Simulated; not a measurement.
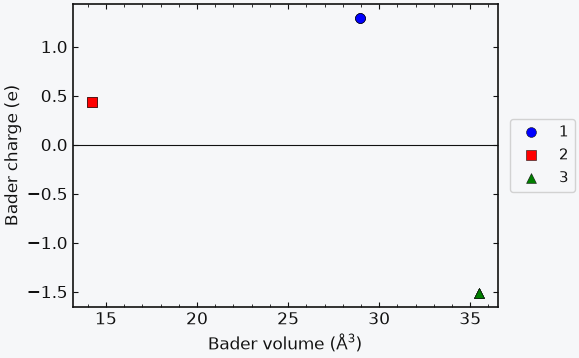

Bader charges of the atoms (positive: electrons lost), against the volumes of their basins.

System: Ba₂ZnP₂, space group Ibam (No. 72), 10 atoms in the cell, a structure borrowed from another compound; a = 6.43 Å, b = 8.07 Å, c = 8.07 Å, α = 70.63°, β = 113.48°, γ = 66.52°.

Method: DFT with a composed functional (0.6 Slater + 0.4 RPBE exchange, PBE correlation), PAW plane waves, Ueff = 2.3 eV on P p, no spin polarisation, 6×4×4 k mesh, 420 eV cutoff, Fermi-Dirac smearing of 0.1 eV.

**Which number is which element?**

1 is Ba; 2 is Zn; 3 is P. The Bader charges are Ba +1.30 e, Zn +0.44 e and P −1.51 e.

The structure was built from a prototype or by substitution, so it need not be a known phase. The atoms aren't at rest in this cell (largest force 0.7 eV/Å), so the relaxed material can differ.

Run time: the run behind this (10 atoms in its input) took 2.9 min of wall time on one thread (processor not recorded). The program was a development build.
